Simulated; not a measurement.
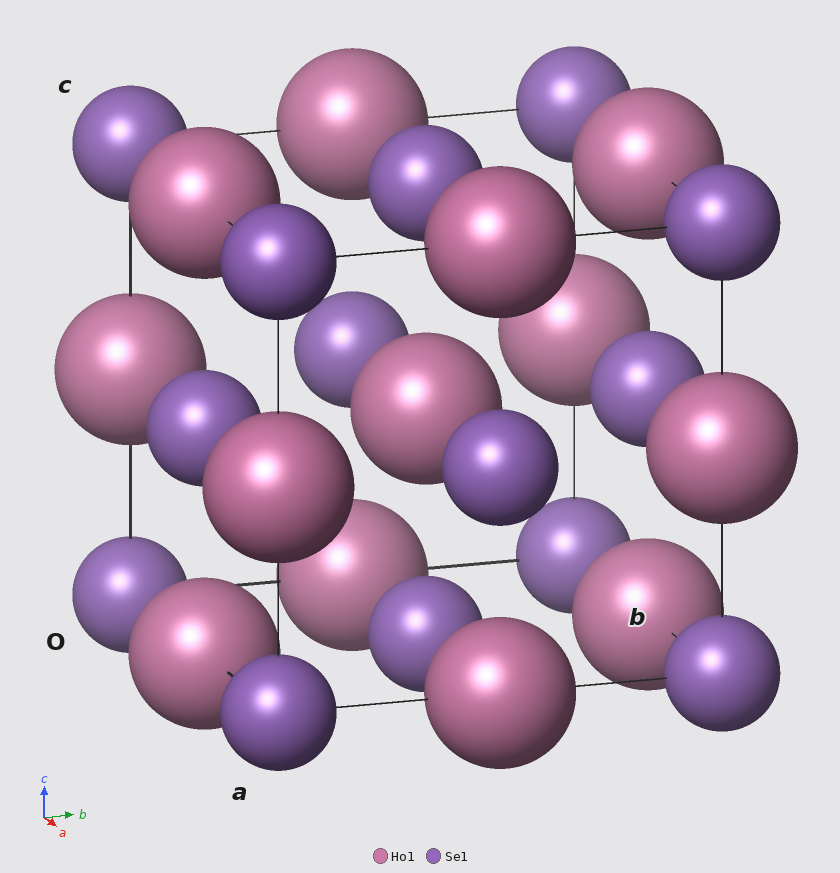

Crystal: HoSe, the input geometry of an electronic-structure calculation (not necessarily at equilibrium). One unit cell; atoms that symmetry makes equivalent share a colour (atoms on faces, edges and corners are repeated). All values are computed from the atomic coordinates in the standard setting (tolerance 0.002 Å).

a = 5.699 Å, b = 5.699 Å, c = 5.699 Å, α = 90.00°, β = 90.00°, γ = 90.00°; space group No. 225, Fm-3m.

One atom of each site: Ho1 (1/2, 0, 0); Se1 (0, 0, 0).

Question: Give the multiplicity, Wyckoff letter and site symmetry of each site.

Answer:
| site | Wyckoff | symmetry |
| --- | --- | --- |
| Ho1 | 4b | m-3m |
| Se1 | 4a | m-3m |

Question: How many free positional parameters does the structure have?

Answer: 0: Ho1 0, Se1 0.

Time and hardware: the PBE single point behind this (2 atoms in its input) took 2.6 min of wall time on 2 threads (processor not recorded). The program was a development build.
